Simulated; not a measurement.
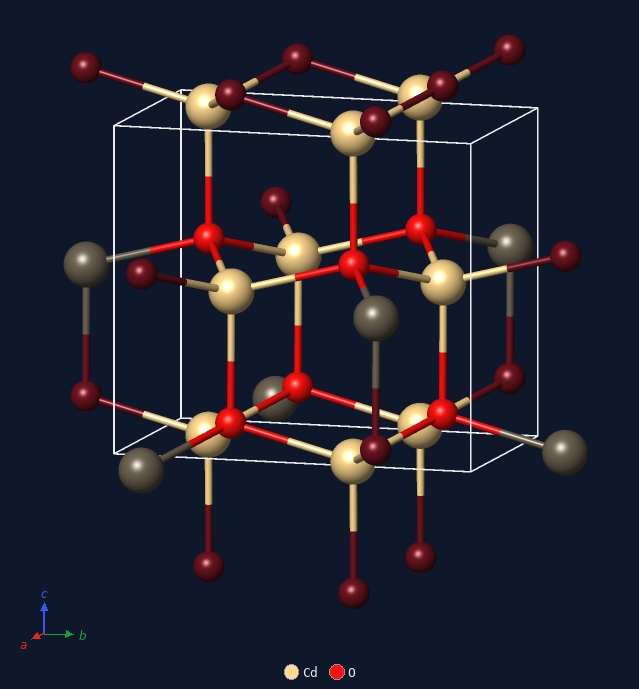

A ball-and-stick rendering, viewed slightly off an axis. The conventional unit cell is outlined; an atom on or near a face, edge or corner is repeated at each equivalent position. Bonds that leave the box are completed with the atoms at their other ends, in fainter colours.

CdO, space group Cmc2_1 (No. 36), a = 3.862 Å, b = 6.322 Å, c = 5.635 Å, α = 90.00°, β = 90.00°, γ = 90.00°. The initial geometry was a structure type filled with these elements by a generator (whether the compound takes this form wasn't checked). The cell was then strained or its atoms displaced on purpose. It went into a calculation with the program.

This one geometry was computed with an electronic-structure code (DFT, plane waves, PAW) at three levels of theory: PBE, r2SCAN and HSE06. It was relaxed with r2SCAN and then strained.

**Which level gives the highest pressure at this volume, and what does that say about its equilibrium volume?**

Highest: PBE (-2.3 GPa), which points to the largest equilibrium volume. Lowest, with the smallest volume: r2SCAN (-5.9 GPa) and HSE06 (-5.7 GPa). Levels within 0.5 GPa of each other can't be told apart.

**How does the band gap change with the level of theory?**

PBE: a gap of 0.07 eV, indirect; r2SCAN: a gap of 0.14 eV, direct; HSE06: a gap of 1.05 eV, direct.

**Collect the results in a table.**

| level | cutoff (eV) | k-mesh of the run's cell | gap (eV) | pressure (GPa) |
| --- | --- | --- | --- | --- |
| PBE | 420 | 12×12×4 | 0.07 | -2.3 |
| r2SCAN | 500 | 12×12×4 | 0.14 | -5.9 |
| HSE06 | 420 | 6×6×4 | 1.05 | -5.7 |

Gaps are taken on the k-mesh or band path of each run.

Wall times with 4 atoms in the input: PBE single point, 5.5 s; r2SCAN single point, 15 s; HSE06 single point, 60 s. They ran on 4 threads (processor not recorded). The times give a sense of scale, and aren't a controlled comparison. The program was a development build.
